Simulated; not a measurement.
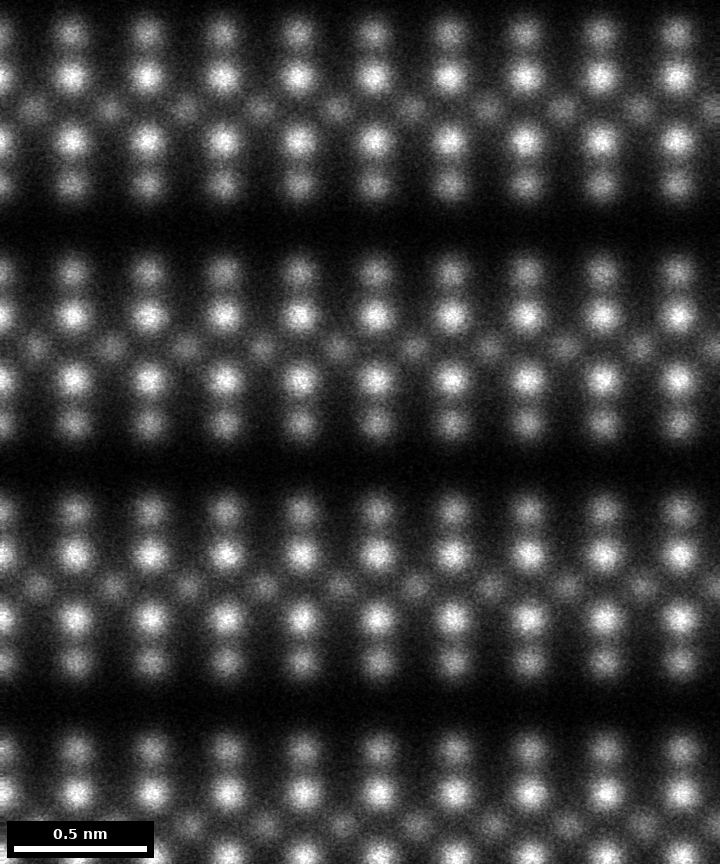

Integrated-DPC-like image of a crystal. Simulated as the projected potential of neutral atoms (B = 0.8 Å²) blurred by a 0.71 Å probe, the thin-sample limit of integrated differential phase contrast. Shot noise and a slight drift were added.

What two-dimensional lattice does the image show, and how large is its cell?

The pattern repeats on a rectangular net of 2.9 × 9.0 Å.

Which plane group does this projection have?

p2mm: mirror lines in two perpendicular directions, with twofold points where they cross.

How many columns does the smallest repeating cell hold, and how many levels of brightness?

5 columns in the primitive cell of 25.8 Å², with 3 levels of brightness (about 100, 60, 45 % of the brightest, counted from the darkest point).

The crystal is PrBrO (P4/nmm, No. 129) seen along [110]. Atomic positions: coordinates from a relaxation with DFT, PAW plane waves, pbe+U; the starting structure was generated, so it need not be a known form of this composition.

Time and hardware: the run behind this (6 atoms in its input) needed 3 min on 2 threads of Intel Xeon Platinum 8488C (Sapphire Rapids), with a peak memory of 0.68 GiB. The host was shared, so the time is rough. The program was a development build.
